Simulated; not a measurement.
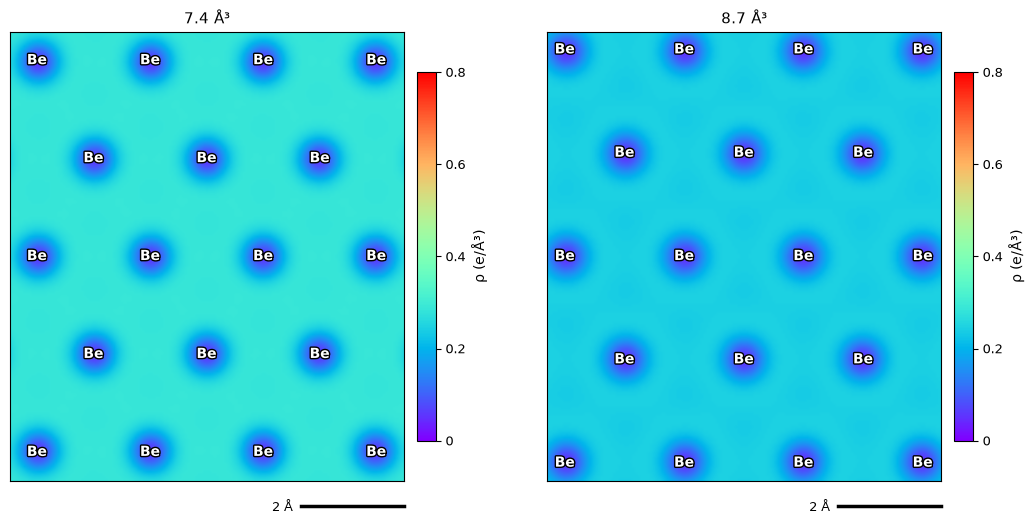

Be. The valence electron density of cells scaled evenly to different volumes (given per atom above each panel), on the (100) plane of each (indices in the axes of the cell below), at one length scale and on one colour scale.

A generated structure, not necessarily the stable one.

Method: DFT, revPBE, plane waves (420 eV) with PAW, scalar-relativistic.

The density is the valence pseudo-density of a PAW calculation; it isn't the true density close to the nuclei.

The largest cell:

```
CELL_PARAMETERS angstrom
0.00000 1.63277 1.63277
1.63277 0.00000 1.63277
1.63277 1.63277 0.00000
ATOMIC_POSITIONS crystal
Be 0.00000 0.00000 0.00000
```

| volume (Å³/atom) | Be–Be contact in the plane (Å) | ρ at its midpoint (e/Å³) | 
| --- | --- | --- |
| 7.42 | 2.189 | 0.288 | 
| 8.06 | 2.251 | ? | 
| 8.71 | 2.309 | 0.243 | 

Estimate the missing row, and compare with the calculation.

Answer. Over the known rows ln ρ falls by 1.42 per Å of Be–Be distance (the line through the two), which gives 0.264 e/Å³ at 2.251 Å; the calculation gives 0.264 e/Å³.

Timing: 3 timed runs behind this needed 0.54 to 1 s of wall time each, on 2 threads (processor not recorded). The program was a development build.
